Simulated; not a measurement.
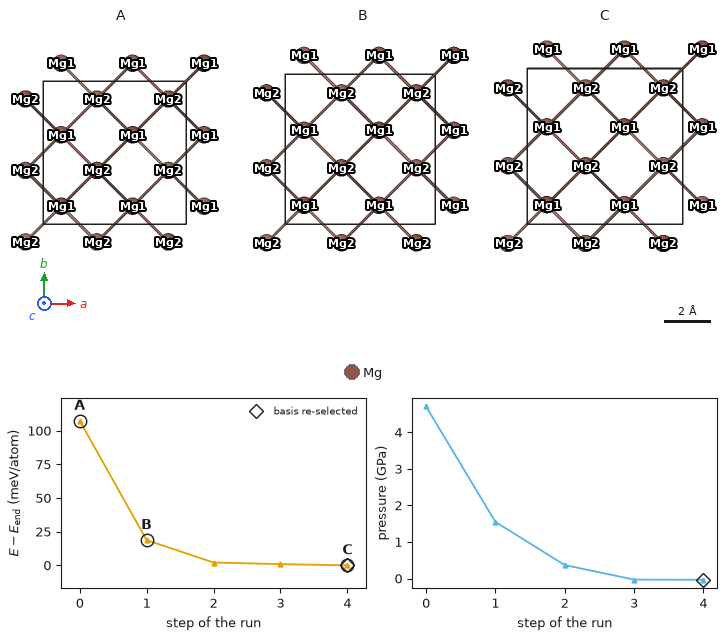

Frames of a relaxation of a crystal of Mg (a generated structure, set up in Fd-3m), marked on the history of the run. A ball-and-stick model of the conventional cell (4 times the calculation's cell), seen along the c axis. Lengths and directions refer to the drawn axes.

Phase: diamond.

Level of theory: DFT, r2SCAN, plane waves (500 eV) with PAW, scalar-relativistic.

The input:
```yaml
crystal:
  lattice:
    - [0.0, 3.1538244874, 3.1538244874]
    - [3.1538244874, 0.0, 3.1538244874]
    - [3.1538244874, 3.1538244874, 0.0]
  atoms:
    - { symbol: Mg, position: [0.125, 0.125, 0.125] }
    - { symbol: Mg, position: [0.875, 0.875, 0.875] }
hamiltonian:
  xc: r2scan
  pseudopotentials:
    kind: paw
    paw:
      Mg: "pseudopotentials/Mg.paw"
basis:
  ecutwfc: 500
  fft_grid_basis: typed
kpoints:
  mp_grid: { grid: [9, 9, 9], shift: [0, 0, 0] }
magnetization:
  spin_polarized: false
scf:
  occupations: { method: fermi_dirac, width: 0.1 }
relax:
  max_steps: 60
  f_tol: 0.01
  cell: {}
```

Run as
```bash
dft run input.yaml --threads 1 --pin off --max-ram 3584MiB --backend cpu --events-out ev --progress --plain --runs-dir out
```

Describe the path.

Over 3 accepted moves (4 points after the start) the energy falls by 107 meV per atom. All forces vanish by symmetry, so only the cell relaxes. The pressure goes from 4.71 to −0.03 GPa. The SCF was repeated once at an unchanged geometry on a basis and grid sized afresh for the cell, which shifted the energy by 0.9 meV per atom at most. No atom moves by more than 0.005 Å relative to the cell. The volume changes by +28.8 %, with a = b = c 6.308 → 6.863 Å (+8.8 %). Among the contacts that change: Mg1–Mg2 2.731 → 2.972 Å. The space group stays Fd-3m (No. 227). Cost: 33 s on 1 thread of Intel(R) Xeon(R) Platinum 8259CL CPU @ 2.50GHz (Skylake/Cascade Lake), with other jobs on the host, peak memory 0.72 GiB. Energy changes below include the shifts from bases selected anew. From step 0 to 1: volume +15.3 %, energy −88.7 meV per atom. From step 1 to 4: volume +11.7 %, energy −18.7 meV per atom.

```
step  E − E(0), meV/atom  pressure, GPa  volume, Å³/atom                      note
   0                0.00           4.71           31.370                          
   1              -88.66           1.55           36.185                          
   2             -105.29           0.37           39.125                          
   3             -106.48          -0.03           40.410                          
   4             -107.39          -0.03           40.410  same geometry, new basis
```
